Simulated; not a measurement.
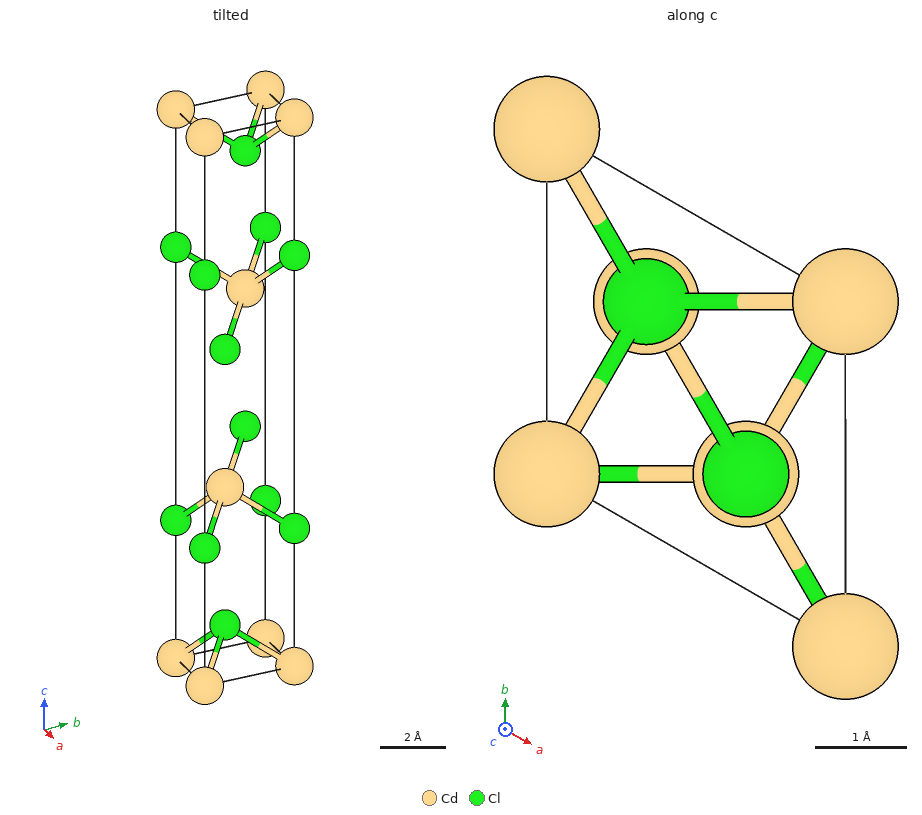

Drawn in the ball-and-stick manner and seen slightly off an axis and along the c axis. The parallelepiped is the conventional unit cell.

CdCl$_{2}$, cadmium chloride (CdCl₂) type, space group R-3m (No. 166), a = 3.832 Å, b = 3.832 Å, c = 17.471 Å, α = 90.00°, β = 90.00°, γ = 120.00°. The structure comes from a structure type filled with these elements by a generator (whether the compound takes this form wasn't checked). Earlier steps of the study may have refined or changed the cell and positions. It went into a calculation with the program.

This one geometry was computed with an electronic-structure code (DFT, plane waves, PAW) at six levels of theory: PBE0, PBE with spin-orbit coupling, LDA, r2SCAN, PBE and HSE06.

**Which level gives the highest pressure at this volume, and what does that say about its equilibrium volume?**

Highest: PBE with spin-orbit coupling (2.5 GPa) and PBE (2.5 GPa), which points to the largest equilibrium volume. Lowest, with the smallest volume: LDA (-2.7 GPa). Levels within 0.5 GPa of each other can't be told apart.

**How does the band gap change with the level of theory?**

LDA: a gap of 3.18 eV, indirect; PBE with spin-orbit coupling: a gap of 3.51 eV, indirect; PBE: a gap of 3.52 eV, indirect; r2SCAN: a gap of 4.17 eV, indirect; HSE06: a gap of 4.92 eV, indirect; PBE0: a gap of 5.65 eV, indirect.

**Collect the results in a table.**

| level | cutoff (eV) | k-mesh of the run's cell | gap (eV) | pressure (GPa) |
| --- | --- | --- | --- | --- |
| PBE0 | 420 | 6×6×6 | 5.65 | 1.2 |
| PBE with spin-orbit coupling | 420 | 8×8×8 | 3.51 | 2.5 |
| LDA | 420 | 8×8×8 | 3.18 | -2.7 |
| r2SCAN | 500 | 8×8×8 | 4.17 | 0.9 |
| PBE | 420 | 8×8×8 | 3.52 | 2.5 |
| HSE06 | 420 | 6×6×6 | 4.92 | 1.3 |

Gaps are taken on the k-mesh, the band path or extra points of each run.

Run times: 6 timed runs behind this (inputs of 3 atoms) took 7.3 s to 9.4 min of wall time each (median 34 s), on 2 threads of Intel Xeon at 2.5 GHz (Skylake/Cascade Lake). For example: LDA single point, 7.3 s; PBE band structure, 12 s; r2SCAN single point, 18 s; PBE0 single point, 8.4 min; HSE06 single point, 9.4 min. Launch command: `dft run input.yaml --threads 2 --pin off --max-ram 2211MiB --backend cpu --events-out ev --progress --plain --runs-dir out`. The times give a sense of scale, and aren't a controlled comparison. The hosts were shared with other jobs. The program was a development build.
